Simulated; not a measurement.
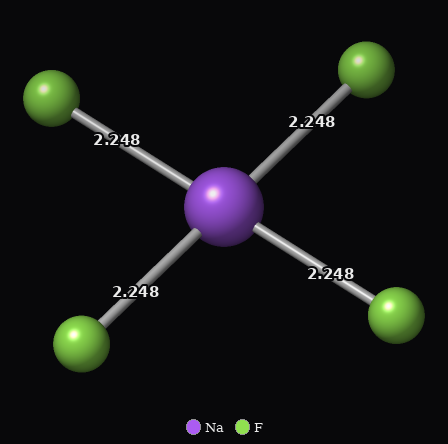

The surroundings of site Na1 (at 0.000, 0.500, 0.000) in NaF (P4_2/mmc), with bond lengths in Å.

Origin of the cell: the end point of a relaxation with the program, DFT PBE, scalar-relativistic, plane waves, PAW; the starting structure was generated, so it need not be a known form of this composition.

```
Na F
1.0
     3.33155    0.00000    0.00000
     0.00000    3.33155    0.00000
     0.00000    0.00000    6.03888
Na F
2 2
Cartesian
  0.0000 1.6658 0.0000
  1.6658 0.0000 3.0194
  1.6658 1.6658 1.5097
  1.6658 1.6658 4.5292
```

Bond valence s = exp((R0 − d)/b), R0 fitted to published crystal structures with b = 0.37 Å; R0 in Å: Na+–F 1.649.

Question: Calculate the bond-valence sum of Na1 from the bonds drawn.

Answer: 4 × 0.198 = 0.79 v.u., against a formal valence of 1: underbonded (bonds long for this ion) by 0.21.

Question: And over the whole structure?

Answer:
| site | x, y, z | formal valence | bond-valence sum | difference |
| --- | --- | --- | --- | --- |
| Na1 | 0.000, 0.500, 0.000 | +1 | 0.81 | -0.19 |
| F1 | 0.500, 0.500, 0.250 | −1 | 0.81 | -0.19 |

These sums include all anions within 5 Å. The global instability index (root mean square of the differences over all atoms) is 0.19 v.u.: moderate strain, common in real structures. Cells relaxed with PBE tend to have slightly long bonds, which would lower such sums; a cell held at other lengths needn't follow.

Timing: the PBE cell relaxation behind this (4 atoms in its input) took 6.5 s of wall time on one thread of Arm Neoverse V1, with a peak memory of 0.33 GiB. Command: `dft run input.yaml --threads 1 --pin off --max-ram 2048MiB --backend cpu --events-out ev --progress --plain --runs-dir out`. The host was shared, so the time is rough. The program was a development build.
